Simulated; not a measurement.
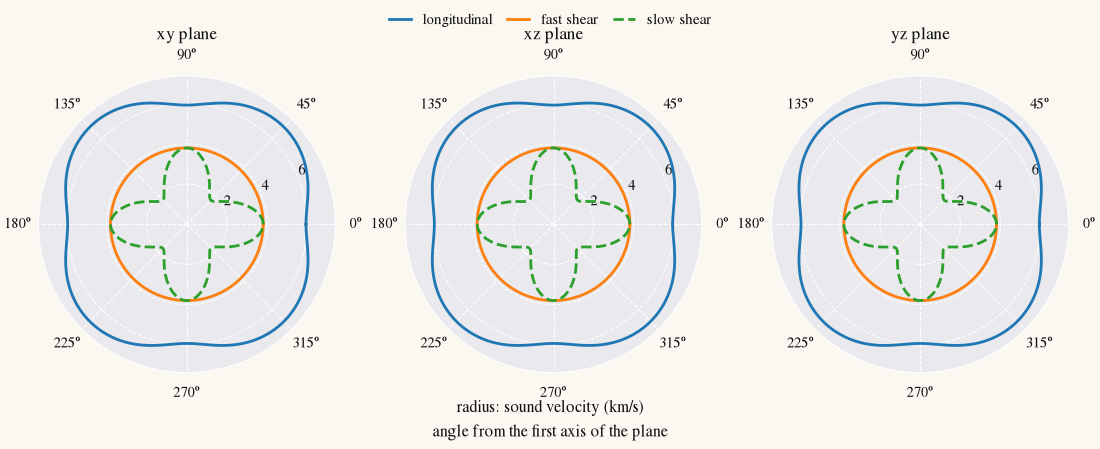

Computed with an electronic-structure code: plane-wave density functional theory, PAW datasets, Gaussian smearing 0.05 eV: elastic constants from the stress of strained cells with relaxed atoms, Voigt order in the Cartesian frame of the cell vectors, engineering shear strains. Level: r2SCAN, no spin polarisation.

PAW set soft_2; wave cutoff 500 eV; k mesh 8×8×8.

Structure:
```xyz
2
Lattice="0.0000 2.6064 2.6064 2.6064 0.0000 2.6064 2.6064 2.6064 0.0000" Properties=species:S:1:pos:R:3 pbc="T T T"
Ca    0.0000    0.0000    0.0000
O     1.3032    1.3032    1.3032
```

**Figure.** Sound velocities against the direction of travel in the xy, xz and yz planes, from the elastic constants and the density for CaO, space group F-43m (No. 216) (cell built by us, not taken from a database).

Along x the longitudinal wave runs at 5.93 km/s and the transverse ones at 3.80 and 3.80 km/s, the same along y and z; along x + y they run at 6.84, 3.80 and 1.69 km/s (density 2.63 g/cm³). Over all directions E runs from 22 to 99 GPa, a ratio of 4.5, a strong anisotropy. E is 22 GPa along x, y and z alike, and 99 GPa along the body diagonal x + y + z. The Hill averages are K = 83 GPa and G = 20 GPa, Poisson's ratio 0.39; K/G = 4.08.

Run time: the r2SCAN elastic-constant run behind this (2 atoms in its input) took 33 s of wall time on 2 threads of Arm Neoverse V2, with a peak memory of 0.45 GiB. Launch command: `dft run input.yaml --threads 2 --pin off --max-ram 2662MiB --backend cpu --events-out ev --progress --plain --runs-dir out`. The host was shared with other jobs. The program was a development build.
